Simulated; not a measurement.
## Run report: SiC, band-structure calculation

- system: SiC (P6₃mc, 4 atoms in the cell)
- method: DFT, PBE, plane waves, PAW, no spin polarisation

The structure was built on a prototype by a generator. The geometry comes from this level: r2SCAN (a point of a series of strains). Figures and captions count atoms from 1; the log counts them from 0 in places.

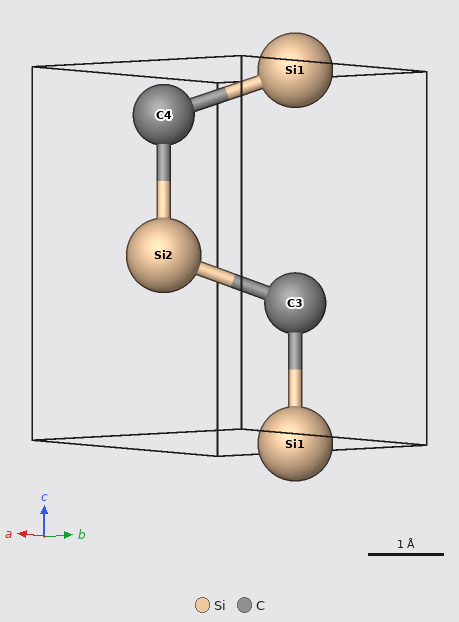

**Figure 1.** The structure as given in the input (ball-and-stick view of the cell of the calculation, seen at an oblique angle; atoms are numbered from 1 in the order of the input). Near neighbours in the crystal (not all of them lie inside the picture): Si has 4 C at 1.88 to 1.90 Å; C has 4 Si at 1.88 to 1.90 Å.

### Summary

```json
{"quantity": "outcome", "value": "converged"}
{"quantity": "space group (tolerance 0.01 Å)", "value": "P6₃mc (186)"}
{"quantity": "electrons treated", "value": "16"}
{"quantity": "free energy", "value": "−1774.3019 eV"}
{"quantity": "Fermi energy", "value": "10.777 eV"}
{"quantity": "gap on the k-point mesh", "value": "2.28 eV"}
{"quantity": "pressure", "value": "3.51 GPa"}
{"quantity": "largest force (length of the vector)", "value": "0.003 eV/Å"}
{"quantity": "hardware", "value": "2 threads of AMD EPYC (Zen 3), 144 GiB of memory available, shared host"}
{"quantity": "wall time", "value": "1.9 s (CPU time 3.5 s)"}
{"quantity": "peak memory", "value": "0.56 GiB"}
```

### Input file
```yaml
crystal:
  lattice:
    - [3.0753562392, 0.0, 0.0]
    - [-1.5376781196, 2.6633366288, 0.0]
    - [0.0, 0.0, 5.048108091]
  atoms:
    - { symbol: Si, position: [0.3333333333, 0.6666666667, -0.0004083989] }
    - { symbol: Si, position: [0.6666666667, 0.3333333333, 0.4995916011] }
    - { symbol: C, position: [0.3333333333, 0.6666666667, 0.3754083989] }
    - { symbol: C, position: [0.6666666667, 0.3333333333, 0.8754083989] }
kpoints:
  mp_grid: { grid: [12, 12, 6] }
  band_path:
    path:
      - [0.0, 0.0, 0.0]
      - [0.5, 0.0, 0.0]
      - [0.3333333333, 0.3333333333, 0.0]
      - [0.0, 0.0, 0.5]
      - [0.5, 0.0, 0.5]
      - [0.3333333333, 0.3333333333, 0.5]
    npoints: 1
hamiltonian:
  xc: pbe
scf:
  occupations: { method: fermi_dirac, width: 0.02 }
  n_extra_bands: 5
output:
  forces: true
  stress: true
  eigenvalues: true
  write_density: true
  write_potential: true
  elf: true
  volumetric_format: npy
```

Run as:
```bash
dft run input.yaml --threads 2 --pin off --max-ram 20275MiB --backend cpu --events-out ev --progress --plain --runs-dir out
```

### What the program printed
```
scf.n_extra_bands = 5 over 8 filled bands (N_el = 16.0): the run solves 13 bands
Engine: dft, x86_64-unknown-linux-gnu
Pseudopotentials: kind: paw
Pseudopotential: Si, paw, valence charge 4, recommended cutoff 420 eV (normal), Si.paw
Pseudopotential: C, paw, valence charge 4, recommended cutoff 420 eV (normal), C.paw
Functional definition: PBE
  parameter kappa = 0.804
  parameter beta = 0.06672455060314922
  exchange = pbe_x(kappa = kappa, mu = beta*pi^2/3)
  correlation = pbe_c(beta = beta)
Crystal: 4 atoms, lattice volume = 41.348 Å³
Basis set: ecut = 420 eV, 785 PW (Γ), exchange–correlation on 48×48×72 points (8 copies of the dense FFT grid, shifted against one another)
Bands: 13, of which v1, the nominal top of the filled ones, is band 8 counted from 1 (7 counted from 0)
Symmetry: 12 space group operations
Space group: P63mc (ITA 186), of the structure as read, at distance tolerance 3.5e-5 Å
k-points: 76 of 864 (time reversal used)
Non-local potential: Si, projectors of the file, l = 0: 2, l = 1: 2, l = 2: 2
Non-local potential: C, projectors of the file, l = 0: 2, l = 1: 2, l = 2: 1
PAW form: soft (Blöchl's): semilocal exchange-correlation on the pseudo side does not see the compensation charge
PAW one-centre angular grid: Si, 110 points (default); XC on 64 Gauss nodes
PAW one-centre angular grid: C, 110 points (default); XC on 64 Gauss nodes
Initial density: superposition of atomic densities (neutral atoms: chi_scale 0, normalization atom), corrected by the library's trained network
Initial wavefunctions: pseudopotential atomic-orbital guess
Functional: x = pbe(κ = 0.804, μ = 0.2195149727645171), c = pbe(β = 0.06672455060314922)
SCF iter   1: F=—  HF=-1774.301970 eV  |F-HF|=—  |Δ(HF+E_count)|=         —  Δρ=2.58e-3  dr2=2.91e-3  ethr=1.77e-3  ⟨swp⟩=6.0  Hψ=6683  notcnv=0
preconditioner: auto → none  [insulator: Δε(μ)=2.251 eV  Ē_g=12.475 eV  σ=0.020 eV  W_gap=1.00  n_scr=2 (ndim 8)  ℏωp=23.1 eV  f_vac=0.000  D(μ)=0.00/eV (n_scr^D=0)  ε∞_Penn≈4.4]
SCF iter   2: F=—  HF=-1774.301844 eV  |F-HF|=—  |Δ(HF+E_count)|=   1.26e-4  Δρ=9.38e-4  dr2=2.23e-4  ethr=1.82e-5  ⟨swp⟩=2.3  Hψ=2479  notcnv=0  defer=74
SCF iter   3: F=—  HF=-1774.301864 eV  |F-HF|=—  |Δ(HF+E_count)|=   2.02e-5  Δρ=4.03e-4  dr2=2.69e-5  ethr=1.40e-6  ⟨swp⟩=2.1  Hψ=1397  notcnv=0  defer=74
SCF iter   4: F=—  HF=-1774.301927 eV  |F-HF|=—  |Δ(HF+E_count)|=   6.30e-5  Δρ=6.55e-5  dr2=8.60e-7  ethr=1.68e-7  ⟨swp⟩=2.4  Hψ=1490  notcnv=0  defer=74
iter 5 did not close the SCF: its close was put off for the readings that it lacked (scf_convergence_deferred on its scf_iter line)
SCF iter   5: F=-1774.301928 eV  HF=-1774.301928 eV  |F-HF|=1.17e-8  |Δ(HF+E_count)|=   1.35e-6  Δρ=5.25e-6  dr2=4.36e-9  ethr=5.37e-9  ⟨swp⟩=2.0  Hψ=1472  notcnv=0  defer=74
SCF iter   6: F=-1774.301928 eV  HF=-1774.301928 eV  |F-HF|=1.49e-10  |Δ(HF+E_count)|=   1.27e-8  Δρ=8.77e-7  dr2=2.16e-10  ethr=2.72e-11  ⟨swp⟩=8.2  Hψ=6260  notcnv=0
SCF 1 converged in 6 iterations: F = -1774.301928 eV  dr2 = 2.16e-10
  greatest PAW one-centre occupation: 0.645 electrons in one spin orbital (limit 2), on the C atom at site 3 (counted from 0), in its partial waves of l = 0
NSCF: frozen V_eff on 6 k-points
SCF converged after 6 iterations
Free energy (F): -1774.301928 eV
Harris-Foulkes:  -1774.301928 eV  (|F-HF|=1.49e-10)
Internal energy: -1774.301928 eV  (E = F + TS)
E sigma→0 (E₀):  -1774.301928 eV
Fermi energy:    10.777476 eV
--- Per-component energies (eV) ---
  E_band       = 57.608830
  E_kinetic    = 271.685147
  E_local      = -210.488042  (includes V_loc(G=0)·N_el)
  E_nonlocal   = 103.677858
  E_hartree    = 65.020945
  E_xc         = -211.115203
  E_vxc        = -218.883779  (∫ρ·V_xc dr)
  E_paw        = -1224.172372  (= ΣΔE_a)
  E_vpaw       = -18.424160  (= ΣTr[D̂ρ^β])
  E_aug_tail   = 0.000027  (compensation charges beyond the density's cutoff)
  E_ewald      = -568.910289
  E_smearing   = -0.000000  (= −TS)
  E_closure    = -0.000000  (closes the sum)
  Σ components = -1774.301928   (vs F -1774.301928, Δ=0.00e0)
--- Forces (eV/Å), atoms counted from 1 ---
  atom   1  Si    -0.00000000    -0.00000000     0.00312363
  atom   2  Si    -0.00000000     0.00000000     0.00312363
  atom   3  C      0.00000000    -0.00000000    -0.00312645
  atom   4  C      0.00000000     0.00000000    -0.00312645
  max |Σ_I F_I| component: 5.64e-6 eV/Å
--- Stress (GPa, compression-positive) ---
        3.572515       0.000000       0.000000
       -0.000000       3.572515       0.000000
        0.000000       0.000000       3.382692
  P = ⅓ Tr σ = 3.5092 GPa (35.092 kbar)
--- Band table (eV; the first three rows and the last of 76) ---
  k-point 0: bands = ["-5.9350", "-2.3682", "0.9372", "8.3223", "8.3223", "9.5263", "9.6377", "9.6377", "14.4424", "15.8324", "16.3104", "16.3104", "17.3849"]
  k-point 1: bands = ["-5.7993", "-2.9115", "1.7007", "8.3981", "8.3981", "8.7892", "9.5348", "9.5348", "14.5682", "16.3559", "16.3559", "16.3764", "17.0431"]
  k-point 2: bands = ["-5.3960", "-3.8697", "3.3051", "7.1295", "8.6126", "8.6126", "9.2664", "9.2664", "14.9399", "16.2850", "16.5586", "16.5586", "17.5342"]
  k-point 75: bands = ["-1.1393", "-1.1393", "1.8873", "1.8873", "3.9988", "3.9988", "7.9016", "7.9016", "14.7089", "14.7089", "15.6557", "15.6557", "20.0026"]
```

### File bands.tsv
```
# k_distance	band_0	band_1	band_2	band_3	band_4	band_5	band_6	band_7	band_8	band_9	band_10	band_11	band_12
# fermi_ev = 10.777476
# lock_threshold_ev = 1e-6
# [0, 0, 0] at k_distance = 0.000000
# [0.5, 0, 0] at k_distance = 1.179570
# [0.3333333333, 0.3333333333, 0] at k_distance = 1.860595
# [0, 0, 0.5] at k_distance = 3.358086
# [0.5, 0, 0.5] at k_distance = 4.537656
# [0.3333333333, 0.3333333333, 0.5] at k_distance = 5.218681
# levels_relative_to = fermi_ev
# free_energy_ev = -1774.301928
# largest_residual_norms_ev = 8.612e-4 5.466e-4 7.148e-4 5.745e-4 5.820e-4 7.218e-4 6.514e-4 7.525e-4 1.142e-3 1.261e-3 6.862e-4 1.218e-3 7.937e-4
0.000000	-16.712483	-13.145695	-9.840294	-2.455157	-2.455157	-1.251149	-1.139751	-1.139751	3.664929	5.054928	5.532893	5.532893	6.607452
1.179570	-13.388405	-11.923331	-8.908837	-7.433124	-6.571450	-4.460359	-4.425711	-2.335872	1.641986	3.085600	5.737716	5.993985	8.910781
1.860595	-12.212802	-12.212802	-7.875775	-7.401066	-7.401066	-5.180731	-5.180731	-4.969759	1.137455	7.028480	7.710847	7.710847	8.512721
3.358086	-15.517319	-15.517319	-5.581639	-5.581639	-1.851345	-1.851345	-1.851345	-1.851345	4.756200	4.756200	6.214634	6.214634	6.214634
4.537656	-12.521755	-12.521755	-9.404183	-9.404183	-3.584175	-3.584175	-3.470972	-3.470972	2.146320	2.146320	4.120080	4.120080	9.231397
5.218681	-11.916731	-11.916731	-8.890211	-8.890211	-6.778675	-6.778675	-2.875865	-2.875865	3.931473	3.931473	4.878234	4.878234	9.225078
```

### File rho_z.tsv
```
# z_ang	rho[e/angstrom^3]
# format = dft-planar-average/11
# lattice	3.075356239	0.000000000	0.000000000
# lattice	-1.537678120	2.663336629	0.000000000
# lattice	0.000000000	0.000000000	5.048108091
# sites	4
# site	14	0.000000000	1.775557753	-0.002061642
# site	14	1.537678120	0.887778876	2.521992404
# site	6	0.000000000	1.775557753	1.895102176
# site	6	1.537678120	0.887778876	4.419156221
0.000000	4.146909e-1
0.140225	3.336085e-1
0.280450	2.730299e-1
0.420676	2.355958e-1
0.560901	2.169604e-1
0.701126	2.108217e-1
0.841351	2.140766e-1
0.981577	2.284489e-1
1.121802	2.582565e-1
1.262027	3.067092e-1
1.402252	3.726060e-1
1.542477	4.487511e-1
1.682703	5.240691e-1
1.822928	5.876476e-1
1.963153	6.268917e-1
2.103378	6.269154e-1
2.243604	5.820892e-1
2.383829	5.041720e-1
2.524054	4.146909e-1
2.664279	3.336085e-1
2.804504	2.730299e-1
2.944730	2.355958e-1
3.084955	2.169604e-1
3.225180	2.108217e-1
3.365405	2.140766e-1
3.505631	2.284489e-1
3.645856	2.582565e-1
3.786081	3.067092e-1
3.926306	3.726060e-1
4.066532	4.487511e-1
4.206757	5.240691e-1
4.346982	5.876476e-1
4.487207	6.268917e-1
4.627432	6.269154e-1
4.767658	5.820892e-1
4.907883	5.041720e-1
```

### File v_z.tsv
```
# z_ang	v_es[eV]	v_tot[eV]
# format = dft-planar-average/11
# xc	pbe
# density_cutoff_ev	1680
# datasets	Si=:simpson_from_first_knot:soft	C=:simpson_from_first_knot:soft
# lattice	3.075356239	0.000000000	0.000000000
# lattice	-1.537678120	2.663336629	0.000000000
# lattice	0.000000000	0.000000000	5.048108091
# sites	4
# site	14	0.000000000	1.775557753	-0.002061642
# site	14	1.537678120	0.887778876	2.521992404
# site	6	0.000000000	1.775557753	1.895102176
# site	6	1.537678120	0.887778876	4.419156221
0.000000	-4.350873e0	-1.743097e1
0.140225	-3.041448e0	-1.534428e1
0.280450	-1.168461e0	-1.252700e1
0.420676	1.340106e0	-8.998113e0
0.560901	4.230001e0	-5.323030e0
0.701126	7.015861e0	-2.175869e0
0.841351	9.062182e0	-4.841456e-2
0.981577	1.016757e1	9.614477e-1
1.121802	1.046179e1	1.025721e0
1.262027	9.749979e0	-2.023501e-1
1.402252	7.744722e0	-2.922695e0
1.542477	4.777276e0	-6.642398e0
1.682703	1.492031e0	-1.062544e1
1.822928	-1.738857e0	-1.440765e1
1.963153	-4.325232e0	-1.748687e1
2.103378	-5.730238e0	-1.931366e1
2.243604	-5.995560e0	-1.974886e1
2.383829	-5.398486e0	-1.897352e1
2.524054	-4.350873e0	-1.743097e1
2.664279	-3.041448e0	-1.534428e1
2.804504	-1.168461e0	-1.252700e1
2.944730	1.340106e0	-8.998113e0
3.084955	4.230001e0	-5.323030e0
3.225180	7.015861e0	-2.175869e0
3.365405	9.062182e0	-4.841456e-2
3.505631	1.016757e1	9.614477e-1
3.645856	1.046179e1	1.025721e0
3.786081	9.749979e0	-2.023501e-1
3.926306	7.744722e0	-2.922695e0
4.066532	4.777276e0	-6.642398e0
4.206757	1.492031e0	-1.062544e1
4.346982	-1.738857e0	-1.440765e1
4.487207	-4.325232e0	-1.748687e1
4.627432	-5.730238e0	-1.931366e1
4.767658	-5.995560e0	-1.974886e1
4.907883	-5.398486e0	-1.897352e1
```

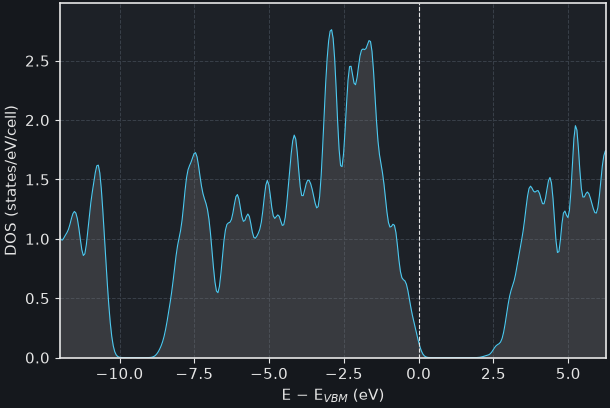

**Figure 2.** Density of states (the curve is built from the levels of the k mesh with Gaussians 0.3 eV wide, which also blur the band edges), with energies from the valence-band top. There is a gap of 2.28 eV on the k-point mesh. Small ripples come from the finite k-point mesh.

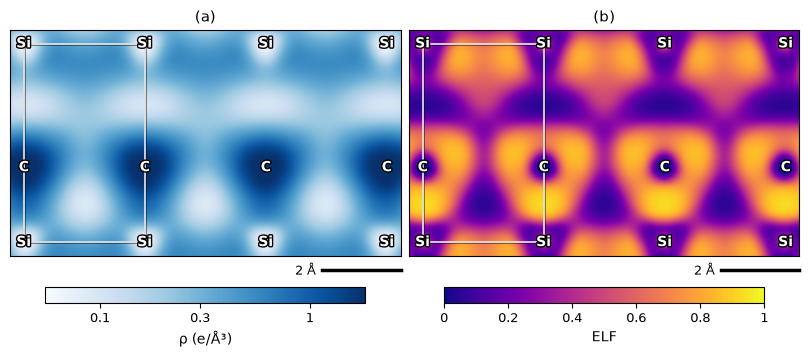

**Figure 3.** (a) valence charge density (pseudo); (b) electron localisation function on the (100) plane of the conventional cell. The section cuts through Si and C sites. Si–C (1.90 Å): ρ is about 0.87 e/Å³ halfway; the ELF peaks at about 0.95 between the atoms (localised, shared-pair bonding). Away from the nuclei the density in this plane falls to 0.09 e/Å³ at its lowest. The fields are those of the smooth PAW valence density.

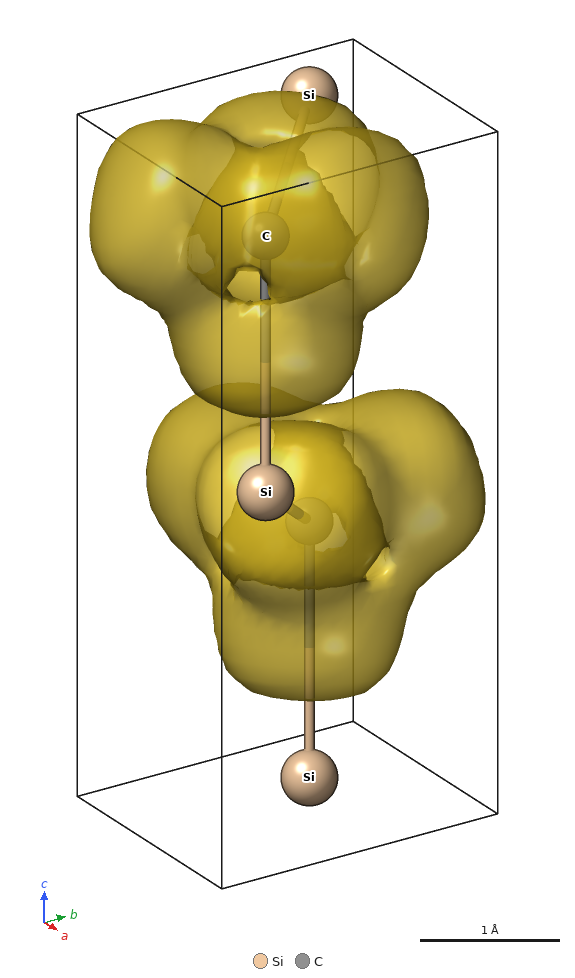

**Figure 4.** Isosurface of the electron localisation function at 0.7 (yellow), seen slightly off an axis. Only the valence region is drawn (cores and ρ < 0.01 e/Å³ removed). Sticks mark near contacts. The outline is the cell set on symmetry axes.
